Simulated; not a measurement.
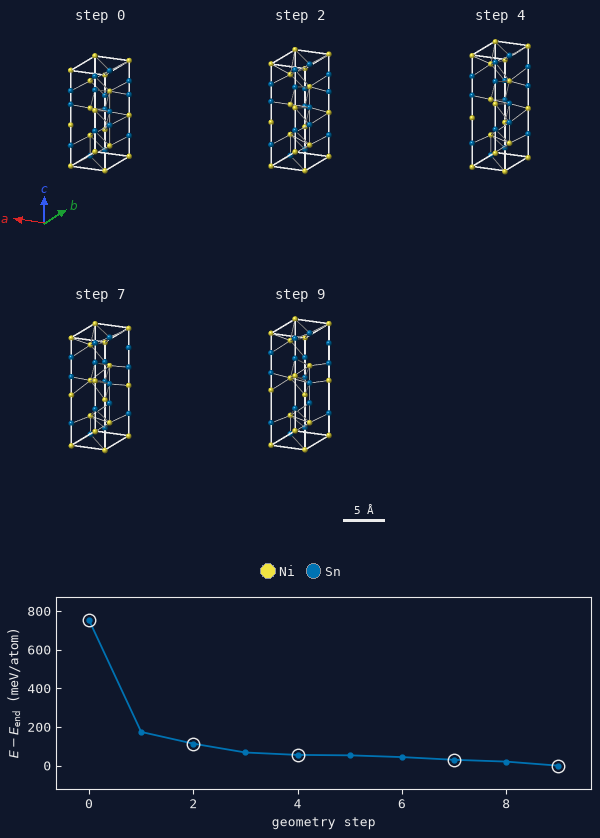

Frames of a relaxation of crystalline NiSn (a generated structure, set up in P-3m1), marked on the history of the run. Style: ball-and-stick. Shown: the cell of the calculation, from a free direction.

Case: stacking ABCACBC.

All numbers below come from DFT PBE, scalar-relativistic, plane waves, PAW.

Input
```yaml
crystal:
  lattice:
    - [4.3414188973, 0.0, 0.0]
    - [-2.1707094487, 3.7597790536, 0.0]
    - [0.0, 0.0, 14.3641403497]
  atoms:
    - { symbol: Ni, position: [0.0, 0.0, 0.0] }
    - { symbol: Sn, position: [0.6666666667, 0.3333333333, 0.0714285714] }
    - { symbol: Ni, position: [0.3333333333, 0.6666666667, 0.1428571429] }
    - { symbol: Sn, position: [0.0, 0.0, 0.2142857143] }
    - { symbol: Ni, position: [0.6666666667, 0.3333333333, 0.2857142857] }
    - { symbol: Sn, position: [0.3333333333, 0.6666666667, 0.3571428571] }
    - { symbol: Ni, position: [0.0, 0.0, 0.4285714286] }
    - { symbol: Sn, position: [0.3333333333, 0.6666666667, 0.5] }
    - { symbol: Ni, position: [0.6666666667, 0.3333333333, 0.5714285714] }
    - { symbol: Sn, position: [0.0, 0.0, 0.6428571429] }
    - { symbol: Ni, position: [0.3333333333, 0.6666666667, 0.7142857143] }
    - { symbol: Sn, position: [0.0, 0.0, 0.7857142857] }
    - { symbol: Ni, position: [0.6666666667, 0.3333333333, 0.8571428571] }
    - { symbol: Sn, position: [0.3333333333, 0.6666666667, 0.9285714286] }
basis:
  ecutwfc: 420
kpoints:
  mp_grid: { grid: [12, 12, 2] }
hamiltonian:
  xc: pbe
scf:
  occupations: { method: gaussian, width: 0.1 }
output:
  forces: true
  stress: true
  eigenvalues: true
  populations: true
  write_density: true
  write_potential: true
  elf: true
  volumetric_format: npy
relax:
  adjacent_minimum: "off"
  f_tol: 0.01
  max_steps: 45
  cell: { stress_tol: 0.05 }
```

Launched with:
```bash
dft run input.yaml --threads 2 --pin off --max-ram 5120MiB --backend cpu --events-out ev --progress --plain --runs-dir out
```

> What happens along the run?

The run was cut off at its time limit before it had confirmed the relaxation, so the last structure need not be the relaxed one. After 9 geometry steps the energy has fallen by 754 meV per atom. The largest force component goes from 19 to 0.31 eV/Å. The pressure goes from 16.72 to −1.08 GPa. The largest moves relative to the cell, 1.05 Å, are those of Ni7 and Ni11. Ni7 goes along +c. By element the largest moves are Ni 1.05 Å, Sn 0.65 Å. Cell: a = b 4.341 → 4.297 Å (−1.0 %), c 14.364 → 16.780 Å (+16.8 %). Volume +14.4 %. Near-neighbour distances that change, for instance: Ni11–Sn12 2.708 → 3.820 Å, Sn10–Sn12 2.052 → 3.008 Å, Ni7–Sn10 3.078 → 2.588 Å, Ni7–Ni9 3.239 → 2.822 Å. Bond angles that change, for instance: Sn8–Ni11–Sn10 67.7° → 87.6°, Sn10–Ni11–Sn10 106.5° → 119.8°, Ni13–Sn12–Ni13 106.5° → 98.5°. The space group stays P-3m1 (No. 164). The run took 17 min on 2 threads of Intel(R) Xeon(R) Processor @ 2.50GHz (Skylake/Cascade Lake), with other jobs on the host, peak memory 1.3 GiB. From step 0 to 2: Sn atoms move most (0.24 Å), volume +4.3 %, energy −640 meV per atom. From step 2 to 4: Ni atoms move most (0.42 Å), volume +2.7 %, energy −58.2 meV per atom. From step 4 to 7: Ni atoms move most (0.49 Å), volume +1.3 %, energy −25.3 meV per atom. From step 7 to 9: Ni atoms move most (0.46 Å), volume +5.5 %, energy −30.4 meV per atom.

```json
{"step": "0", "E − E(0), meV/atom": "0.00", "largest force component, eV/Å": "18.9513", "pressure, GPa": "16.72", "volume, Å³/atom": "16.747"}
{"step": "1", "E − E(0), meV/atom": "-579.00", "largest force component, eV/Å": "3.1100", "pressure, GPa": "4.02", "volume, Å³/atom": "17.068"}
{"step": "2", "E − E(0), meV/atom": "-639.75", "largest force component, eV/Å": "1.7822", "pressure, GPa": "1.38", "volume, Å³/atom": "17.471"}
{"step": "3", "E − E(0), meV/atom": "-685.45", "largest force component, eV/Å": "0.4106", "pressure, GPa": "1.42", "volume, Å³/atom": "17.511"}
{"step": "4", "E − E(0), meV/atom": "-698.00", "largest force component, eV/Å": "0.1577", "pressure, GPa": "-0.24", "volume, Å³/atom": "17.938"}
{"step": "5", "E − E(0), meV/atom": "-700.14", "largest force component, eV/Å": "0.1506", "pressure, GPa": "0.18", "volume, Å³/atom": "17.893"}
{"step": "6", "E − E(0), meV/atom": "-709.24", "largest force component, eV/Å": "0.3971", "pressure, GPa": "0.53", "volume, Å³/atom": "17.983"}
{"step": "7", "E − E(0), meV/atom": "-723.26", "largest force component, eV/Å": "0.4053", "pressure, GPa": "0.85", "volume, Å³/atom": "18.163"}
{"step": "8", "E − E(0), meV/atom": "-732.60", "largest force component, eV/Å": "0.7958", "pressure, GPa": "1.28", "volume, Å³/atom": "18.440"}
{"step": "9", "E − E(0), meV/atom": "-753.64", "largest force component, eV/Å": "0.3146", "pressure, GPa": "-1.08", "volume, Å³/atom": "19.165"}
```
